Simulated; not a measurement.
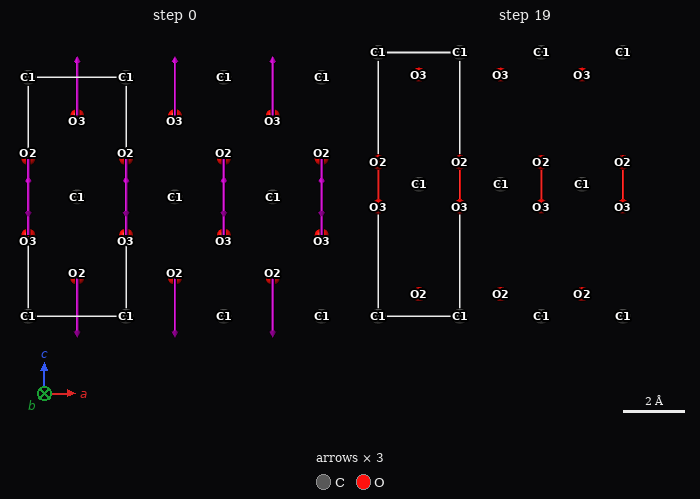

The structure of crystalline CO2 (built on the CrSi2-139 type type) before (left) and after (right) a relaxation, at one scale. The purple arrows give the displacements (the part carried along by the change of the cell is left out), magnified 3 times.

The picture is a ball-and-stick view of the conventional cell (2 times the calculation's cell), repeated 3 × 1 × 1 with one cell outlined, seen along the b axis. Lengths and directions refer to the drawn axes.

Theory: DFT, PBEsol, plane waves, PAW. Settings: plane-wave cutoff 420 eV; k-point mesh 10 × 10 × 10; occupations fermi dirac; smearing width 0.03 eV; no spin polarisation; cell and atoms relaxed; force threshold 0.01 eV/Å; at most 120 steps.

Q: Summarise the run.

A: The largest moves relative to the cell, 0.68 Å, are those of O2 and O3. O3 goes along +c. C stays in place. Cell: a = b 3.239 → 2.702 Å (−16.6 %), c 7.918 → 8.744 Å (+10.4 %). Volume −23.1 %. Some distances before and after: O2–O3 2.575 → 1.475 Å. New near contacts form: O2–O3 (2.58 → 1.47 Å). The space group stays I4/mmm (No. 139). Over 16 accepted moves (19 points after the start) the energy falls by 1625 meV per atom. Largest force component: 1 eV/Å at the start, 0.00038 eV/Å at the end. The pressure goes from −27.88 to 0.00 GPa. At 3 points the geometry stayed and the basis and grid were re-selected for the new cell (energy shift of 1.3 meV per atom at most each time).

Run time: the PBEsol relaxation behind this (3 atoms in its input) took 32 s of wall time on 2 threads of Arm Neoverse V1, with a peak memory of 0.36 GiB. The command was `dft run input.yaml --threads 2 --pin off --max-ram 2211MiB --backend cpu --events-out ev --progress --plain --runs-dir out`. The host was shared, and the program was a development build.
